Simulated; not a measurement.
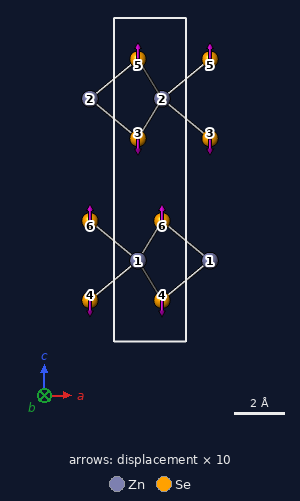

A relaxation of a crystal of ZnSe2 (built on the 2H molybdenite_194 type) (coarse preliminary run). The starting structure is drawn; purple arrows show the displacements (the part carried along by the change of the cell is left out), 10 times their true length.

A ball-and-stick model of the cell of the calculation, seen along the b axis.

Case: 2H molybdenite type (P6_3/mmc, No. 194).

All numbers below come from DFT PBE, scalar-relativistic, plane waves, PAW. Set-up: plane-wave cutoff 420 eV; k-point mesh 6 × 6 × 2; occupations gaussian; smearing width 0.1 eV; no spin polarisation; cell and atoms relaxed; force threshold 0.04 eV/Å; at most 70 steps.

Atoms of which element are displaced furthest, and by how much?

Answer. Selenium: up to 0.070 Å, against 0.000 Å for zinc.

What happened in the run?

Answer. The largest moves relative to the cell, 0.070 Å, are those of Se3, Se4, Se5 and Se6. Se5 goes along +c. Zn stays in place. Cell: a = b 3.341 → 3.883 Å (+16.2 %), c 12.995 → 10.483 Å (−19.3 %). Volume +9.0 %. Among the contacts that change: Se3–Se3 3.341 → 3.883 Å, Se3–Se5 3.184 → 2.709 Å, Zn1–Se4 2.501 → 2.619 Å. Among the angles between lasting bonds that change: Se3–Zn2–Se5 79.1° → 62.3°, Se3–Zn2–Se3 83.8° → 95.7°, Zn2–Se5–Zn2 83.8° → 95.7°. The space group stays P6_3/mmc (No. 194). After 9 accepted moves (12 points after the start) the energy has fallen by 1.243 eV per cell of the calculation. Largest force component: 1.1 eV/Å at the start, 0.022 eV/Å at the end. The pressure goes from 7.54 to 0.06 GPa. The line search rejected the trial step at point 7 of the run, counted from 0. The SCF was repeated twice at an unchanged geometry on a basis and grid sized afresh for the cell, which shifted the energy by 34.3 meV per cell of the calculation at most. The run took 91 s on 1 thread of Arm Neoverse V1, with other jobs on the host, peak memory 0.43 GiB.
